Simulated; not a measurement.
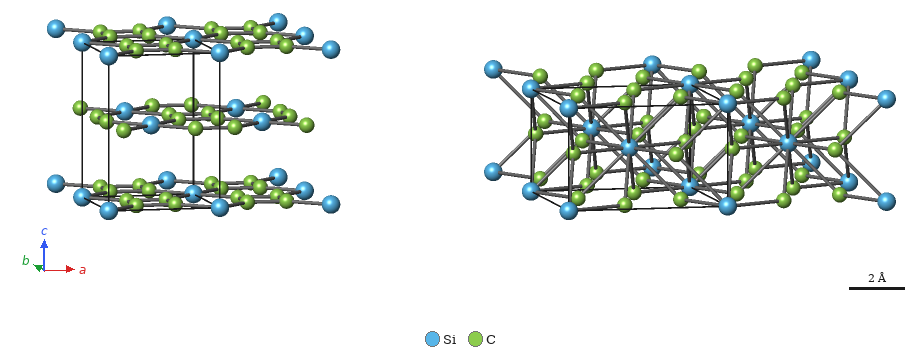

Two geometries of crystalline SiC₄ (a generated structure, set up in I4/m) (coarse preliminary run), drawn at one scale. One is the start of a relaxation, the other its converged end. A ball-and-stick model of the conventional cell (2 times the calculation's cell), repeated 2 × 2 × 1 with one cell outlined, seen slightly off an axis. Lengths and directions refer to the drawn axes.

Theory: DFT PBE, scalar-relativistic, plane waves, PAW. Set-up: plane-wave cutoff 420 eV; k-point mesh 6 × 6 × 6; occupations gaussian; smearing width 0.1 eV; no spin polarisation; cell and atoms relaxed; force threshold 0.04 eV/Å; at most 70 steps.

### Which of the two is the end point?

The left one is the relaxed one. The energy falls by 2975 meV per atom in 25 accepted moves (30 points after the start). The largest force component goes from 0.3 to 0.00077 eV/Å. The pressure goes from −27.53 to 0.02 GPa. The line search rejected the trial steps at points 16, 23 of the run, counted from 0. The SCF was repeated 3 times at an unchanged geometry on a basis and grid sized afresh for the cell, which shifted the energy by 20.4 meV per atom at most. The largest moves relative to the cell, 0.60 Å, are those of C atoms. Si stays in place. The volume changes by −26.2 %, with a = b 5.945 → 4.156 Å (−30.1 %), c 3.760 → 5.679 Å (+51.0 %). Some distances before and after: C–C 3.760 → 2.080 Å, C–C 2.659 → 1.471 Å, C–Si 2.659 → 1.899 Å, C–Si 2.659 → 3.024 Å. New near contacts form: C–C (2.66 → 1.47 Å). The space group (tolerance 0.01 Å) goes from I4/m (No. 87) to I4/mmm (No. 139).

Time and hardware: the PBE cell relaxation behind this (5 atoms in its input) took 72 s (wall time) on one thread of Intel Xeon at 2.7 GHz, with a peak memory of 0.38 GiB. Launch command: `dft run input.yaml --threads 1 --pin off --max-ram 2560MiB --backend cpu --events-out ev --progress --plain --runs-dir out`. The host was shared, and the program was a development build.
